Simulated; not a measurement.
# Single-point calculation of WO2 (part 1 of 2)

WO2 (6 atoms in the cell), computed with DFT PBE+U, scalar-relativistic, plane waves, PAW, Ueff = 3 eV on W d.

The structure was built on a prototype by a generator; it need not be a known phase. The run did not end well. It belongs to a series of runs on one base structure; here: large parallel starting moments.

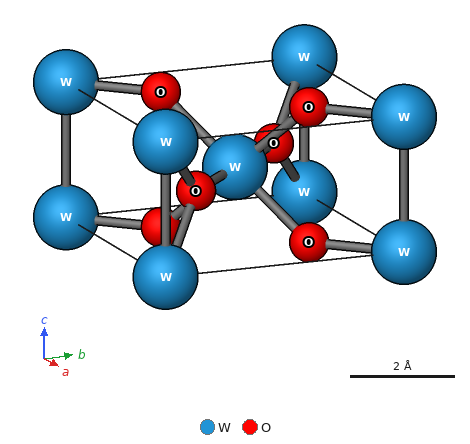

*The structure (ball-and-stick view of the cell of the calculation, seen slightly off an axis).*

Near neighbours in the crystal (not all of them lie inside the picture): W has 6 O at 1.98 to 2.06 Å and 2 W at 2.70 Å; O has 3 W at 1.98 to 2.06 Å.

Outcome:

```tsv
quantity	value
outcome	stopped at the time limit
space group (tolerance 0.01 Å)	P4₂/mnm (136)
hardware	1 thread of Intel Xeon (Sapphire Rapids), 32 GiB of memory available, shared host
wall time	8.4 min
peak memory	1.9 GiB
```

What went wrong:

The run was cut off by its time limit, so the output is incomplete. The electronic state found may not be the lowest one. Notes on the run: the search outside the symmetry group is no proof of a minimum.

The input:
```yaml
crystal:
  lattice:
    - [4.9967814357, 0.0, 0.0]
    - [0.0, 4.9967814357, 0.0]
    - [0.0, 0.0, 2.6997865185]
  atoms:
    - { symbol: W, position: [0.0, 0.0, 0.0], spin: 2.5 }
    - { symbol: W, position: [0.5, 0.5, 0.5], spin: 2.5 }
    - { symbol: O, position: [0.2804788777, 0.2804788777, 0.0] }
    - { symbol: O, position: [0.7195211223, 0.7195211223, 0.0] }
    - { symbol: O, position: [0.7804788777, 0.2195211223, 0.5] }
    - { symbol: O, position: [0.2195211223, 0.7804788777, 0.5] }
basis:
  ecutwfc: 420
kpoints:
  mp_grid: { grid: [8, 8, 14] }
hamiltonian:
  xc: pbe
  hubbard: { sites: [{ species: W, l: d, u_eff: 3.0 }] }
scf:
  occupations: { method: gaussian, width: 0.05 }
output:
  forces: true
  stress: true
  eigenvalues: true
  populations: true
magnetization:
  spin_polarized: true
```

Command:
```bash
dft run input.yaml --threads 1 --pin off --max-ram 2560MiB --backend cpu --events-out ev --progress --plain --runs-dir out
```

Log:
```
W: projections on atomic orbitals take those of the free atom [Kr 4d10 4f14] 5s2 5p6 5d4 6s2, of charge +0.00 (hamiltonian.pseudopotentials.projection_atoms); the dataset's partial waves leave at most 6.5e-5 of an orbital's norm unspanned inside its sphere
O: projections on atomic orbitals take those of the free atom [He] 2s2 2p4, of charge +0.00 (hamiltonian.pseudopotentials.projection_atoms); the dataset's partial waves leave at most 1.9e-8 of an orbital's norm unspanned inside its sphere
Engine: dft, x86_64-unknown-linux-gnu
Pseudopotentials: kind: paw
Pseudopotential: W, paw, valence charge 14, recommended cutoff 420 eV (normal), W.paw
Pseudopotential: O, paw, valence charge 6, recommended cutoff 420 eV (normal), O.paw
Functional definition: PBE
  parameter kappa = 0.804
  parameter beta = 0.06672455060314922
  exchange = pbe_x(kappa = kappa, mu = beta*pi^2/3)
  correlation = pbe_c(beta = beta)
Crystal: 6 atoms, lattice volume = 67.408 Å³
Basis set: ecut = 420 eV, 1333 PW (Γ), exchange–correlation on 72×72×40 points (8 copies of the dense FFT grid, shifted against one another)
Bands: 35, of which v1, the nominal top of the filled ones, is band 26 counted from 1 (25 counted from 0)
Symmetry: 16 space group operations
Space group: P42/mnm (ITA 136), of the structure as read, at distance tolerance 4.1e-5 Å
Magnetic group: BNS 136.495 (UNI 1155), of the structure as read, at distance tolerance 4.1e-5 Å
k-points: 120 of 896
Non-local potential: W, projectors of the file, l = 0: 3, l = 1: 2, l = 2: 2, l = 3: 1
Non-local potential: O, projectors of the file, l = 0: 2, l = 1: 2, l = 2: 1
PAW form: soft (Blöchl's): semilocal exchange-correlation on the pseudo side does not see the compensation charge
PAW one-centre angular grid: W, 590 points (default); XC on 64 Gauss nodes
PAW one-centre angular grid: O, 110 points (default); XC on 64 Gauss nodes
Initial density: superposition of atomic densities (chi_scale 0.1, normalization cell, long waves kept (reshape's long-wave potential 0.00 eV rms))
Starting moments: Σ|m| = 5 μB on 2 of 6 sites
Initial wavefunctions: pseudopotential atomic-orbital guess
Functional: x = pbe(κ = 0.804, μ = 0.2195149727645171), c = pbe(β = 0.06672455060314922)
SCF iter   1: F=—  HF=-23034.247719 eV  |F-HF|=—  |Δ(HF+E_count)|=         —  Δρ=9.27e-2 (↑9.27e-2 ↓8.16e-2)  dr2=1.10e1  dr2_m=2.24e0  M=2.567 μB ∫|m|=2.947 μB  β_m=0.30  ethr=3.10e-3  ⟨swp⟩=6.0  Hψ=35676  notcnv=0  defer=3
preconditioner: auto → Kerker (q_TF=auto, 2.613 Å⁻¹)  [metal: Δε(μ)=0.013 eV  Ē_g=13.784 eV  σ=0.050 eV  W_gap=0.14  n_scr=14 (ndim 8)  ℏωp=27.1 eV  f_vac=0.000  D(μ)=1.74/eV (n_scr^D=8)]
spin=Collinear: Kerker preconditioning applied to the charge; magnetization (m = ρ↑ − ρ↓) channel mixes plain (no charge-response kernel on spin).
SCF iter   2: F=—  HF=-23032.920229 eV  |F-HF|=—  |Δ(HF+E_count)|=    1.33e0  Δρ=5.74e-2 (↑5.74e-2 ↓5.08e-2)  dr2=2.73e0  dr2_m=1.18e0  M=2.368 μB ∫|m|=2.789 μB  β_m=0.30  ethr=3.10e-3  ⟨swp⟩=2.1  Hψ=15674  notcnv=0  defer=580
SCF iter   3: F=—  HF=-23032.837563 eV  |F-HF|=—  |Δ(HF+E_count)|=   8.27e-2  Δρ=3.69e-2 (↑3.59e-2 ↓3.69e-2)  dr2=3.26e-1  dr2_m=6.36e-1  M=2.171 μB ∫|m|=2.661 μB  β_m=0.30  ethr=3.10e-3  ⟨swp⟩=2.2  Hψ=13926  notcnv=0  defer=584
SCF iter   4: F=—  HF=-23033.105632 eV  |F-HF|=—  |Δ(HF+E_count)|=   2.68e-1  Δρ=2.51e-2 (↑2.48e-2 ↓2.51e-2)  dr2=1.13e-1  dr2_m=3.59e-1  M=2.064 μB ∫|m|=2.514 μB  β_m=0.30  ethr=6.27e-4  ⟨swp⟩=2.6  Hψ=15158  notcnv=0  defer=572
SCF iter   5: F=—  HF=-23033.263195 eV  |F-HF|=—  |Δ(HF+E_count)|=   1.58e-1  Δρ=2.00e-2 (↑1.75e-2 ↓2.00e-2)  dr2=4.16e-2  dr2_m=2.12e-1  M=1.914 μB ∫|m|=2.375 μB  β_m=0.30  ethr=2.17e-4  ⟨swp⟩=2.2  Hψ=13690  notcnv=0  defer=574
SCF iter   6: F=—  HF=-23033.363669 eV  |F-HF|=—  |Δ(HF+E_count)|=   1.00e-1  Δρ=1.53e-2 (↑1.53e-2 ↓1.31e-2)  dr2=1.02e-2  dr2_m=1.23e-1  M=1.870 μB ∫|m|=2.268 μB  β_m=0.30  ethr=8.00e-5  ⟨swp⟩=2.3  Hψ=15567  notcnv=0  defer=558
SCF iter   7: F=—  HF=-23033.420445 eV  |F-HF|=—  |Δ(HF+E_count)|=   5.68e-2  Δρ=1.09e-2 (↑1.09e-2 ↓1.01e-2)  dr2=1.63e-3  dr2_m=6.79e-2  M=1.838 μB ∫|m|=2.201 μB  β_m=0.30  ethr=1.96e-5  ⟨swp⟩=1.9  Hψ=12588  notcnv=0  defer=557
Mixer restart at iter 7: flushing history
spin-set hold released at iteration 7 (site moments contracting): the magnetisation degrees of freedom join the quasi-Newton model from the next iteration; the mixer history was flushed
SCF iter   8: F=—  HF=-23033.455341 eV  |F-HF|=—  |Δ(HF+E_count)|=   3.49e-2  Δρ=8.32e-3 (↑8.32e-3 ↓7.58e-3)  dr2=1.45e-3  dr2_m=3.86e-2  M=1.820 μB ∫|m|=2.144 μB  β_m=0.65  ethr=3.13e-6  ⟨swp⟩=2.1  Hψ=12333  notcnv=0  defer=556
SCF iter   9: F=—  HF=-23033.510921 eV  |F-HF|=—  |Δ(HF+E_count)|=   5.56e-2  Δρ=2.17e-3 (↑2.17e-3 ↓1.68e-3)  dr2=9.11e-4  dr2_m=1.91e-3  M=1.729 μB ∫|m|=1.907 μB  β_m=0.82  ethr=2.78e-6  ⟨swp⟩=2.9  Hψ=17529  notcnv=0  defer=519
SCF iter  10: F=—  HF=-23033.519839 eV  |F-HF|=—  |Δ(HF+E_count)|=   8.92e-3  Δρ=1.09e-3 (↑1.07e-3 ↓1.09e-3)  dr2=9.52e-5  dr2_m=6.89e-4  M=1.605 μB ∫|m|=1.712 μB  β_m=0.91  ethr=1.75e-6  ⟨swp⟩=2.6  Hψ=14946  notcnv=0  defer=519
SCF iter  11: F=—  HF=-23033.524365 eV  |F-HF|=—  |Δ(HF+E_count)|=   4.53e-3  Δρ=1.41e-3 (↑1.41e-3 ↓1.25e-3)  dr2=1.22e-4  dr2_m=1.05e-3  M=1.495 μB ∫|m|=1.582 μB  β_m=0.96  ethr=1.83e-7  ⟨swp⟩=3.1  Hψ=16749  notcnv=0  defer=518
SCF iter  12: F=—  HF=-23033.529512 eV  |F-HF|=—  |Δ(HF+E_count)|=   5.15e-3  Δρ=1.82e-3 (↑1.82e-3 ↓1.55e-3)  dr2=2.08e-4  dr2_m=1.68e-3  M=1.387 μB ∫|m|=1.472 μB  β_m=0.31  ethr=1.83e-7  ⟨swp⟩=2.4  Hψ=14750  notcnv=0  defer=518
SCF iter  13: F=—  HF=-23033.523593 eV  |F-HF|=—  |Δ(HF+E_count)|=   5.92e-3  Δρ=1.25e-3 (↑1.25e-3 ↓1.15e-3)  dr2=7.73e-5  dr2_m=8.57e-4  M=1.507 μB ∫|m|=1.596 μB  β_m=0.57  ethr=1.83e-7  ⟨swp⟩=2.6  Hψ=15619  notcnv=0  defer=518
SCF iter  14: F=—  HF=-23033.516692 eV  |F-HF|=—  |Δ(HF+E_count)|=   6.90e-3  Δρ=6.72e-4 (↑6.72e-4 ↓6.11e-4)  dr2=7.76e-5  dr2_m=2.16e-4  M=1.728 μB ∫|m|=1.827 μB  β_m=0.99  ethr=1.49e-7  ⟨swp⟩=3.1  Hψ=18221  notcnv=0  defer=522
SCF iter  15: F=—  HF=-23033.512666 eV  |F-HF|=—  |Δ(HF+E_count)|=   4.03e-3  Δρ=1.28e-3 (↑1.28e-3 ↓1.18e-3)  dr2=1.50e-4  dr2_m=8.86e-4  M=1.832 μB ∫|m|=1.953 μB  β_m=0.93  ethr=1.49e-7  ⟨swp⟩=3.1  Hψ=18387  notcnv=0  defer=521  recentre
SCF iter  16: F=—  HF=-23033.517698 eV  |F-HF|=—  |Δ(HF+E_count)|=   5.03e-3  Δρ=9.97e-4 (↑9.97e-4 ↓9.01e-4)  dr2=9.83e-5  dr2_m=5.11e-4  M=1.685 μB ∫|m|=1.783 μB  β_m=0.44  ethr=1.49e-7  ⟨swp⟩=3.5  Hψ=20431  notcnv=0  defer=517
SCF iter  17: F=—  HF=-23033.520153 eV  |F-HF|=—  |Δ(HF+E_count)|=   2.45e-3  Δρ=1.37e-3 (↑1.37e-3 ↓1.28e-3)  dr2=1.17e-4  dr2_m=1.04e-3  M=1.598 μB ∫|m|=1.694 μB  β_m=0.30  ethr=1.49e-7  ⟨swp⟩=2.8  Hψ=15592  notcnv=0  defer=517
SCF iter  18: F=—  HF=-23033.516178 eV  |F-HF|=—  |Δ(HF+E_count)|=   3.97e-3  Δρ=7.56e-4 (↑7.56e-4 ↓7.21e-4)  dr2=4.37e-5  dr2_m=3.13e-4  M=1.750 μB ∫|m|=1.850 μB  β_m=0.99  ethr=1.49e-7  ⟨swp⟩=3.1  Hψ=17997  notcnv=0  defer=517
SCF iter  19: F=—  HF=-23033.520931 eV  |F-HF|=—  |Δ(HF+E_count)|=   4.75e-3  Δρ=1.54e-3 (↑1.54e-3 ↓1.39e-3)  dr2=2.42e-4  dr2_m=1.25e-3  M=1.576 μB ∫|m|=1.669 μB  β_m=0.19  ethr=8.41e-8  ⟨swp⟩=3.3  Hψ=20187  notcnv=0  defer=517  recentre
SCF iter  20: F=—  HF=-23033.520657 eV  |F-HF|=—  |Δ(HF+E_count)|=   2.74e-4  Δρ=1.27e-3 (↑1.27e-3 ↓1.20e-3)  dr2=1.12e-4  dr2_m=8.92e-4  M=1.587 μB ∫|m|=1.679 μB  β_m=0.19  ethr=8.41e-8  ⟨swp⟩=2.0  Hψ=14032  notcnv=0  defer=517
SCF iter  21: F=—  HF=-23033.526564 eV  |F-HF|=—  |Δ(HF+E_count)|=   5.91e-3  Δρ=1.73e-3 (↑1.73e-3 ↓1.58e-3)  dr2=1.95e-4  dr2_m=1.62e-3  M=1.459 μB ∫|m|=1.543 μB  β_m=0.33  ethr=8.41e-8  ⟨swp⟩=3.1  Hψ=17616  notcnv=0  defer=517
SCF iter  22: F=—  HF=-23033.515869 eV  |F-HF|=—  |Δ(HF+E_count)|=   1.07e-2  Δρ=6.96e-4 (↑6.96e-4 ↓6.21e-4)  dr2=7.85e-5  dr2_m=2.36e-4  M=1.766 μB ∫|m|=1.866 μB  β_m=0.91  ethr=8.41e-8  ⟨swp⟩=3.7  Hψ=22772  notcnv=0  defer=513
SCF iter  23: F=—  HF=-23033.511686 eV  |F-HF|=—  |Δ(HF+E_count)|=   4.18e-3  Δρ=1.24e-3 (↑1.24e-3 ↓1.14e-3)  dr2=9.46e-5  dr2_m=8.45e-4  M=1.848 μB ∫|m|=1.969 μB  β_m=0.64  ethr=8.41e-8  ⟨swp⟩=3.3  Hψ=20579  notcnv=0  defer=510  recentre
SCF iter  24: F=—  HF=-23033.504421 eV  |F-HF|=—  |Δ(HF+E_count)|=   7.27e-3  Δρ=1.71e-3 (↑1.71e-3 ↓1.50e-3)  dr2=1.62e-4  dr2_m=1.55e-3  M=1.949 μB ∫|m|=2.089 μB  β_m=0.98  ethr=8.41e-8  ⟨swp⟩=3.2  Hψ=19697  notcnv=0  defer=510
SCF iter  25: F=—  HF=-23033.499397 eV  |F-HF|=—  |Δ(HF+E_count)|=   5.02e-3  Δρ=2.37e-3 (↑2.37e-3 ↓1.96e-3)  dr2=3.28e-4  dr2_m=2.83e-3  M=1.974 μB ∫|m|=2.124 μB  β_m=0.99  ethr=8.41e-8  ⟨swp⟩=3.0  Hψ=16177  notcnv=0  defer=509
SCF iter  26: F=—  HF=-23033.482811 eV  |F-HF|=—  |Δ(HF+E_count)|=   1.66e-2  Δρ=4.11e-3 (↑4.11e-3 ↓3.34e-3)  dr2=8.21e-4  dr2_m=8.37e-3  M=1.998 μB ∫|m|=2.179 μB  β_m=0.34  ethr=8.41e-8  ⟨swp⟩=3.2  Hψ=19234  notcnv=0  defer=509  recentre
SCF iter  27: F=—  HF=-23033.488683 eV  |F-HF|=—  |Δ(HF+E_count)|=   5.87e-3  Δρ=3.63e-3 (↑3.63e-3 ↓2.91e-3)  dr2=8.57e-4  dr2_m=6.42e-3  M=1.994 μB ∫|m|=2.164 μB  β_m=0.64  ethr=8.41e-8  ⟨swp⟩=2.1  Hψ=14793  notcnv=0  defer=526
SCF iter  28: F=—  HF=-23033.500925 eV  |F-HF|=—  |Δ(HF+E_count)|=   1.22e-2  Δρ=2.16e-3 (↑2.16e-3 ↓1.81e-3)  dr2=2.28e-4  dr2_m=2.39e-3  M=1.968 μB ∫|m|=2.115 μB  β_m=0.46  ethr=8.41e-8  ⟨swp⟩=3.2  Hψ=18036  notcnv=0  defer=528
SCF iter  29: F=—  HF=-23033.498692 eV  |F-HF|=—  |Δ(HF+E_count)|=   2.23e-3  Δρ=2.43e-3 (↑2.43e-3 ↓1.97e-3)  dr2=3.04e-4  dr2_m=2.91e-3  M=1.976 μB ∫|m|=2.126 μB  β_m=0.09  ethr=8.41e-8  ⟨swp⟩=2.0  Hψ=14275  notcnv=0  defer=538
SCF iter  30: F=—  HF=-23033.501324 eV  |F-HF|=—  |Δ(HF+E_count)|=   2.63e-3  Δρ=2.04e-3 (↑2.04e-3 ↓1.60e-3)  dr2=2.14e-4  dr2_m=1.96e-3  M=1.963 μB ∫|m|=2.103 μB  β_m=0.16  ethr=8.41e-8  ⟨swp⟩=2.3  Hψ=14306  notcnv=0  defer=538
SCF iter  31: F=—  HF=-23033.508066 eV  |F-HF|=—  |Δ(HF+E_count)|=   6.74e-3  Δρ=1.24e-3 (↑1.24e-3 ↓1.10e-3)  dr2=6.83e-5  dr2_m=8.22e-4  M=1.906 μB ∫|m|=2.033 μB  β_m=0.25  ethr=8.41e-8  ⟨swp⟩=3.0  Hψ=17578  notcnv=0  defer=535
SCF iter  32: F=—  HF=-23033.512161 eV  |F-HF|=—  |Δ(HF+E_count)|=   4.09e-3  Δρ=1.05e-3 (↑1.05e-3 ↓9.40e-4)  dr2=5.66e-5  dr2_m=5.90e-4  M=1.839 μB ∫|m|=1.955 μB  β_m=0.34  ethr=8.41e-8  ⟨swp⟩=3.1  Hψ=17913  notcnv=0  defer=535
SCF iter  33: F=—  HF=-23033.515804 eV  |F-HF|=—  |Δ(HF+E_count)|=   3.64e-3  Δρ=5.02e-4 (↑5.02e-4 ↓3.78e-4)  dr2=1.33e-5  dr2_m=1.14e-4  M=1.765 μB ∫|m|=1.860 μB  β_m=0.54  ethr=8.41e-8  ⟨swp⟩=3.2  Hψ=18806  notcnv=0  defer=535
SCF iter  34: F=—  HF=-23033.518202 eV  |F-HF|=—  |Δ(HF+E_count)|=   2.40e-3  Δρ=9.01e-4 (↑9.01e-4 ↓7.19e-4)  dr2=3.34e-5  dr2_m=3.96e-4  M=1.660 μB ∫|m|=1.752 μB  β_m=0.28  ethr=2.56e-8  ⟨swp⟩=3.1  Hψ=20159  notcnv=0  defer=514  recentre
SCF iter  35: F=—  HF=-23033.518079 eV  |F-HF|=—  |Δ(HF+E_count)|=   1.23e-4  Δρ=8.74e-4 (↑8.74e-4 ↓7.06e-4)  dr2=2.89e-5  dr2_m=3.77e-4  M=1.665 μB ∫|m|=1.757 μB  β_m=0.53  ethr=2.56e-8  ⟨swp⟩=1.0  Hψ=8250  notcnv=0  defer=502
SCF iter  36: F=—  HF=-23033.522673 eV  |F-HF|=—  |Δ(HF+E_count)|=   4.59e-3  Δρ=1.37e-3 (↑1.37e-3 ↓1.16e-3)  dr2=7.88e-5  dr2_m=9.73e-4  M=1.532 μB ∫|m|=1.618 μB  β_m=0.48  ethr=2.56e-8  ⟨swp⟩=3.5  Hψ=20191  notcnv=0  defer=502  recentre
SCF iter  37: F=—  HF=-23033.517491 eV  |F-HF|=—  |Δ(HF+E_count)|=   5.18e-3  Δρ=8.10e-4 (↑8.10e-4 ↓6.15e-4)  dr2=3.72e-5  dr2_m=3.04e-4  M=1.689 μB ∫|m|=1.782 μB  β_m=0.17  ethr=2.56e-8  ⟨swp⟩=3.6  Hψ=20891  notcnv=0  defer=502
SCF iter  38: F=—  HF=-23033.516231 eV  |F-HF|=—  |Δ(HF+E_count)|=   1.26e-3  Δρ=5.83e-4 (↑5.83e-4 ↓4.11e-4)  dr2=2.18e-5  dr2_m=1.46e-4  M=1.746 μB ∫|m|=1.841 μB  β_m=0.53  ethr=2.56e-8  ⟨swp⟩=3.1  Hψ=18193  notcnv=0  defer=497
SCF iter  39: F=—  HF=-23033.515228 eV  |F-HF|=—  |Δ(HF+E_count)|=   1.00e-3  Δρ=5.80e-4 (↑5.80e-4 ↓3.56e-4)  dr2=3.69e-5  dr2_m=1.21e-4  M=1.785 μB ∫|m|=1.883 μB  β_m=0.14  ethr=2.56e-8  ⟨swp⟩=3.1  Hψ=17888  notcnv=0  defer=497
SCF iter  40: F=—  HF=-23033.514094 eV  |F-HF|=—  |Δ(HF+E_count)|=   1.13e-3  Δρ=8.00e-4 (↑8.00e-4 ↓5.33e-4)  dr2=5.85e-5  dr2_m=2.50e-4  M=1.811 μB ∫|m|=1.913 μB  β_m=0.43  ethr=2.56e-8  ⟨swp⟩=3.1  Hψ=17645  notcnv=0  defer=497
SCF iter  41: F=—  HF=-23033.516950 eV  |F-HF|=—  |Δ(HF+E_count)|=   2.86e-3  Δρ=7.43e-4 (↑7.43e-4 ↓4.90e-4)  dr2=4.82e-5  dr2_m=2.16e-4  M=1.706 μB ∫|m|=1.798 μB  β_m=0.51  ethr=2.56e-8  ⟨swp⟩=3.6  Hψ=20659  notcnv=0  defer=497
SCF iter  42: F=—  HF=-23033.516225 eV  |F-HF|=—  |Δ(HF+E_count)|=   7.25e-4  Δρ=6.05e-4 (↑6.05e-4 ↓3.82e-4)  dr2=3.20e-5  dr2_m=1.38e-4  M=1.743 μB ∫|m|=1.836 μB  β_m=0.75  ethr=2.56e-8  ⟨swp⟩=2.4  Hψ=15291  notcnv=0  defer=497
SCF iter  43: F=—  HF=-23033.516943 eV  |F-HF|=—  |Δ(HF+E_count)|=   7.18e-4  Δρ=7.23e-4 (↑7.23e-4 ↓4.98e-4)  dr2=3.89e-5  dr2_m=2.15e-4  M=1.709 μB ∫|m|=1.801 μB  β_m=0.11  ethr=2.56e-8  ⟨swp⟩=2.6  Hψ=14543  notcnv=0  defer=497
SCF iter  44: F=—  HF=-23033.517317 eV  |F-HF|=—  |Δ(HF+E_count)|=   3.74e-4  Δρ=7.32e-4 (↑7.32e-4 ↓6.46e-4)  dr2=1.91e-5  dr2_m=2.86e-4  M=1.702 μB ∫|m|=1.798 μB  β_m=0.55  ethr=2.56e-8  ⟨swp⟩=2.6  Hψ=14739  notcnv=0  defer=497
SCF iter  45: F=—  HF=-23033.516166 eV  |F-HF|=—  |Δ(HF+E_count)|=   1.15e-3  Δρ=5.62e-4 (↑5.62e-4 ↓4.97e-4)  dr2=1.11e-5  dr2_m=1.70e-4  M=1.755 μB ∫|m|=1.854 μB  β_m=0.77  ethr=2.56e-8  ⟨swp⟩=3.1  Hψ=17594  notcnv=0  defer=497
SCF iter  46: F=—  HF=-23033.514459 eV  |F-HF|=—  |Δ(HF+E_count)|=   1.71e-3  Δρ=7.39e-4 (↑7.39e-4 ↓6.67e-4)  dr2=2.23e-5  dr2_m=2.98e-4  M=1.809 μB ∫|m|=1.916 μB  β_m=0.58  ethr=2.14e-8  ⟨swp⟩=3.2  Hψ=19773  notcnv=0  defer=497
```
